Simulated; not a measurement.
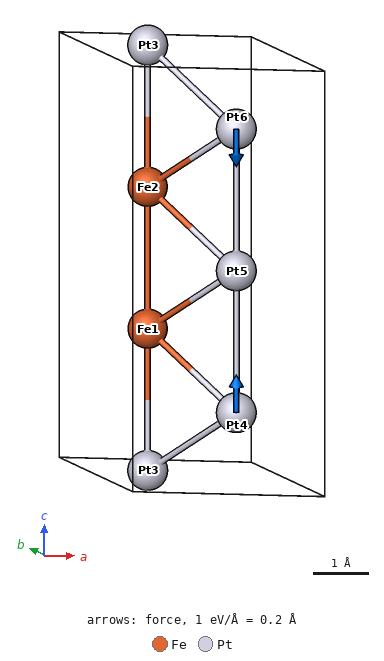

Starting geometry of crystalline FePt₂ (a generated structure, set up in P-6m2) (coarse preliminary run) with the computed forces as blue arrows. The picture is a ball-and-stick view of the cell of the calculation, seen slightly off an axis.

Level of theory: DFT PBE, scalar-relativistic, plane waves, PAW.

The input:
```yaml
crystal:
  lattice:
    - [3.5571282, 0.0, 0.0]
    - [-1.7785641, 3.08056339, 0.0]
    - [0.0, 0.0, 7.94541557]
  atoms:
    - { symbol: Fe, position: [0.33333333, 0.66666667, 0.33333333], spin: 4.0 }
    - { symbol: Fe, position: [0.33333333, 0.66666667, 0.66666667], spin: 4.0 }
    - { symbol: Pt, position: [0.33333333, 0.66666667, 0.0] }
    - { symbol: Pt, position: [0.66666667, 0.33333333, 0.16666667] }
    - { symbol: Pt, position: [0.66666667, 0.33333333, 0.5] }
    - { symbol: Pt, position: [0.66666667, 0.33333333, 0.83333333] }
basis:
  ecutwfc: 420
kpoints:
  mp_grid: { grid: [6, 6, 2] }
hamiltonian:
  xc: pbe
scf:
  occupations: { method: gaussian, width: 0.1 }
  lower_state_search: "off"
output:
  forces: true
  stress: true
  eigenvalues: true
  populations: true
magnetization:
  spin_polarized: true
relax:
  adjacent_minimum: "off"
  f_tol: 0.04
  max_steps: 70
  cell: { stress_tol: 0.4 }
```

Launched with:
```bash
dft run input.yaml --threads 4 --pin off --max-ram 8192MiB --backend cpu --events-out ev --progress --plain --runs-dir out
```

What follows when this structure is relaxed?

It isn't relaxed: the largest force vector, on Pt atoms, is 3.63 eV/Å. The atoms end up moving mostly along the starting forces (cosine between the two patterns 0.95). After 4 accepted moves (6 points after the start) the energy has fallen by 441 meV per atom. The largest force component goes from 3.6 to 0.00073 eV/Å. The pressure goes from 46.90 to 0.03 GPa. The SCF was repeated twice at an unchanged geometry on a basis and grid sized afresh for the cell, which shifted the energy by 4.7 meV per atom at most. The largest moves relative to the cell, 0.090 Å, are those of Pt4 and Pt6. Pt4 goes along +c. By element the largest moves are Pt 0.090 Å, Fe 0.030 Å. Cell: a = b 3.557 → 3.877 Å (+9.0 %), c 7.945 → 8.159 Å (+2.7 %). Volume +22.0 %. Among the contacts that change: Pt4–Pt6 2.648 → 2.899 Å, Pt3–Pt4 2.444 → 2.667 Å, Fe1–Pt5 2.444 → 2.635 Å, Fe1–Fe2 2.648 → 2.779 Å. The space group stays P-6m2 (No. 187).

Limits of the set-up: the k-point mesh may be coarse for a cell with partly filled bands.

The PBE cell relaxation behind this (6 atoms in its input) took 25 s on 4 threads of Intel Xeon 6975P-C (Granite Rapids), with a peak memory of 0.58 GiB. The host was shared with other jobs. The program was a development build.
